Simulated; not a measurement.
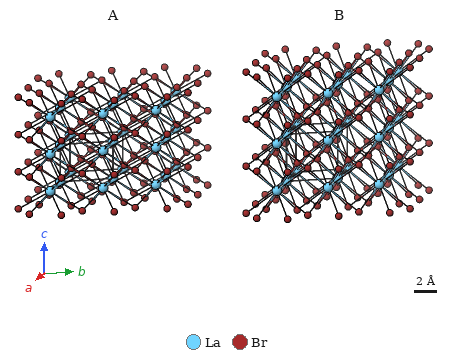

Two geometries of a crystal of LaBr$_{2}$ (a generated structure, set up in P6/mmm), drawn at one scale. One is the start of a relaxation, the other its converged end. Style: ball-and-stick. Shown: the cell of the calculation, reduced to other axes, repeated 2 × 2 × 2 with one cell outlined, slightly off an axis. Lengths and directions refer to the drawn axes.

All numbers below come from DFT, PAW plane waves, PBEsol. (plane-wave cutoff 420 eV; k-point mesh 6 × 6 × 6; occupations cold; smearing width 0.0327 eV; no spin polarisation; cell and atoms relaxed; at most 40 steps)

### Which geometry has the lower energy?

Structure A is the relaxed one. The start is a swapped structure. No atom moves by more than 0.005 Å relative to the cell. The volume changes by −15.4 %, with a = b 5.021 → 5.195 Å (+3.5 %), c 4.414 → 3.488 Å (−21.0 %). Some distances before and after: La–La 4.414 → 3.488 Å, Br–La 3.643 → 3.470 Å. Bond angles that change, for instance: La–Br–La 74.6° → 60.4°, La–Br–La 87.1° → 97.0°, La–Br–La 133.1° → 128.8°. The space group stays P6/mmm (No. 191). After 6 accepted moves (7 points after the start) the energy has fallen by 489 meV per atom. All forces vanish by symmetry, so only the cell relaxes. Pressure: −2.71 GPa at the start and 0.02 GPa at the end. At 1 point the geometry stayed and the basis and grid were re-selected for the new cell (energy shift of 0.2 meV per atom at most each time). Cost: 23 s on 2 threads of Arm Neoverse V1, on a shared host, peak memory 0.41 GiB.

Limits of the set-up: an odd number of electrons was run without spin polarisation, which fails if the electron would localise.
